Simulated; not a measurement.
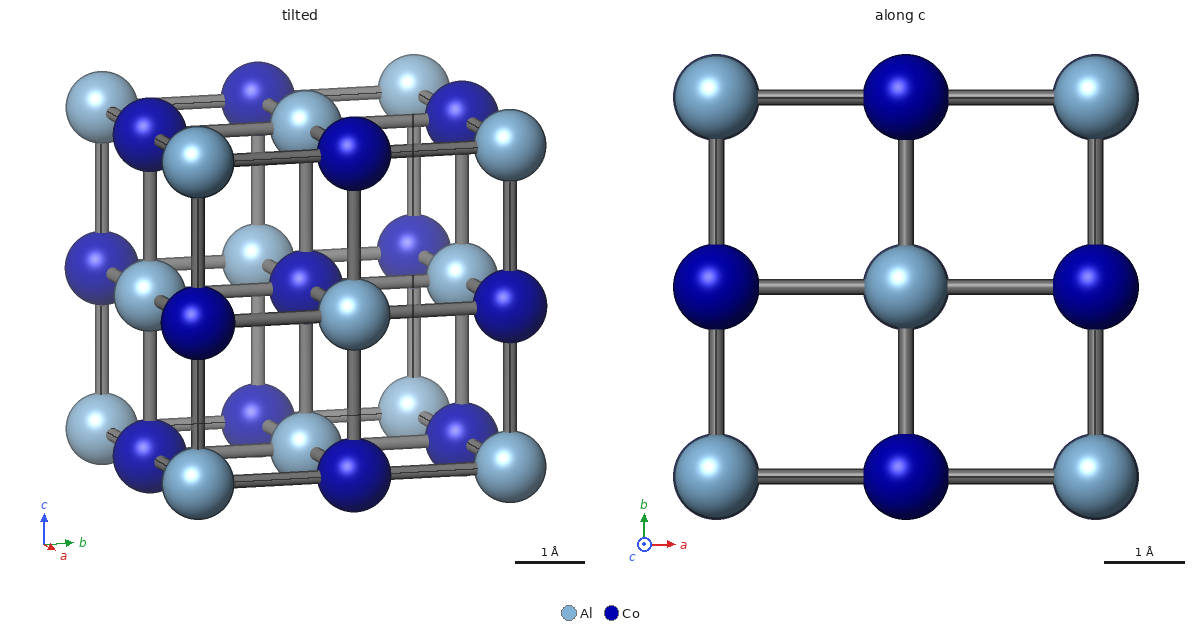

The image is a ball-and-stick drawing of a crystal, viewed slightly off an axis and along the c axis. The conventional unit cell is drawn as a box. Cell: a = 4.79 Å, b = 4.79 Å, c = 4.79 Å, α = 90.00°, β = 90.00°, γ = 90.00°.

It goes back to a random cell made by a generator, so it need not be a real form of the compound. Earlier steps of the study may have refined or changed the cell and positions. It went into a calculation with the program.

Give a description of the structure.

Answer. It has the composition AlCo. The structure has Fm-3m (No. 225) symmetry and a face-centred cubic lattice. Type of structure: rock salt (NaCl type). One cell contains 4 Al, 4 Co, 8 atoms in all. Each Al atom is coordinated by six Co in an octahedral arrangement at about 2.4 Å. The Co atoms are each bonded to six Al in an octahedral arrangement at about 2.4 Å. The bonds build a three-dimensional framework.

Results below were computed with DFT PBE, scalar-relativistic, plane waves, PAW; the settings were E_cut = 420 eV, k-points about 0.11 Å⁻¹ apart, Gaussian smearing of 0.1 eV, no spin polarisation (a spin-restricted run, not always the ground state).

Does it come out as a metal, or with a gap?

Answer. No gap: in this calculation bands cross the Fermi level.

What net charge does each kind of atom have (Bader)?

Answer. Al +1.41 e; Co -1.41 e.

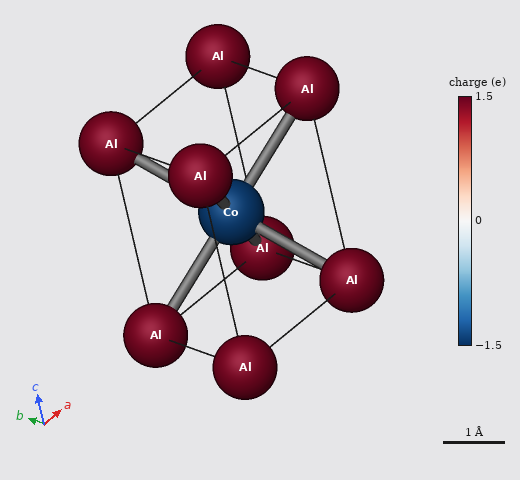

The atoms coloured by those charges. The run's cell of 2 atoms is drawn, so axes and origin can differ from the first picture.

Does the calculation find this structure at rest?

Answer. Yes. All forces vanish to within 0.01 eV/Å. The pressure is 0.0 GPa, close to zero.

The PBE single point behind this (2 atoms in its input) needed 22 s of wall time on one thread of Arm Neoverse V2, with a peak memory of 0.38 GiB. Launch command: `dft run input.yaml --threads 1 --pin off --max-ram 2560MiB --backend cpu --events-out ev --progress --plain --runs-dir out`. The host was shared, so the time is rough. The program was a development build.
